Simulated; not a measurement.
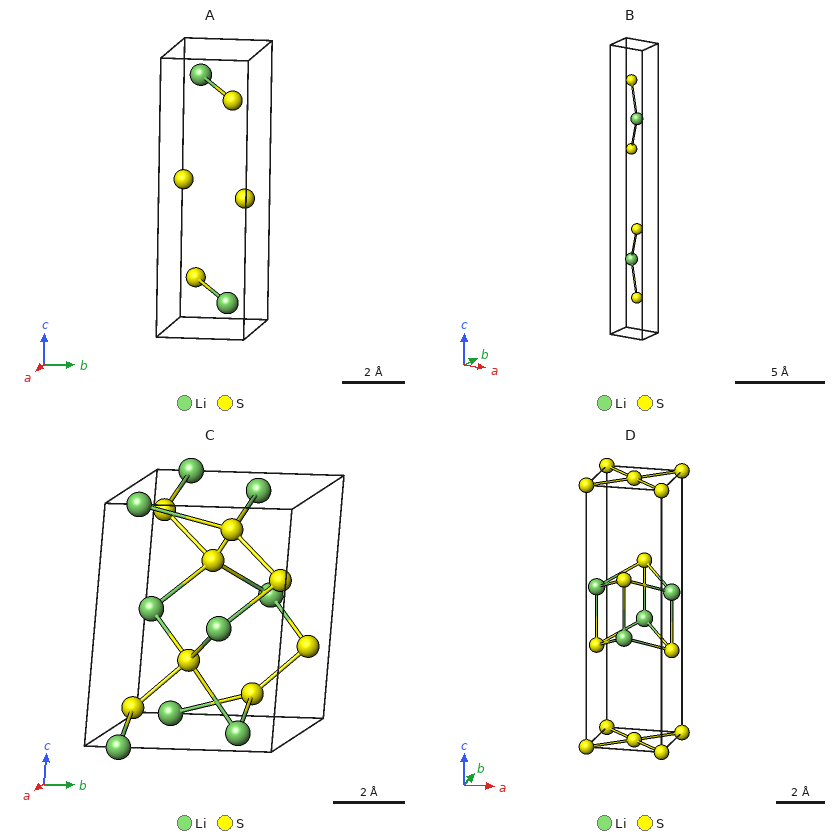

Four structures of LiS2, each relaxed to rest (conventional cells in solid outline, small ones repeated, each panel with its own scale). Method: DFT PBE, scalar-relativistic, plane waves, PAW, without spin polarisation.

Name the structure in each panel.

Answer. A: 6 atoms a cell on a primitive monoclinic lattice, P2_1/m; B: 2H molybdenite (MoS₂) type, P6_3/mmc; C: 12 atoms a cell on a base-centred monoclinic lattice, C2; D: 6 atoms a cell on a primitive tetragonal lattice, P4/nmm.

Rank them by energy, lowest first.

Answer. C, then A (+228 meV/atom), D (+423 meV/atom) and B (+533 meV/atom), energies at zero smearing.

Collect the results in a table.

Answer.
| panel | structure | E − E(lowest) (meV/atom) | volume (Å³/atom) | gap (eV) |
| --- | --- | --- | --- | --- |
| C | C2 | 0 | 20.5 | 2.09 |
| A | P2_1/m | 228 | 17.9 | metal |
| D | P4/nmm | 423 | 20.5 | metal |
| B | P6_3/mmc | 533 | 18.0 | metal |

Some of these may be structure types tried for this composition rather than known phases, and the most stable form need not be among them. Gaps are taken on the k-mesh, the band path or extra points of each run.

Cost: 4 timed runs behind this (PBE cell relaxation; inputs of 6 atoms) took 49 s to 2.8 min of wall time each, on one thread of Arm Neoverse V1 or Intel Xeon Platinum 8259CL (Skylake/Cascade Lake). The hosts were shared, so the times are rough. The program was a development build.
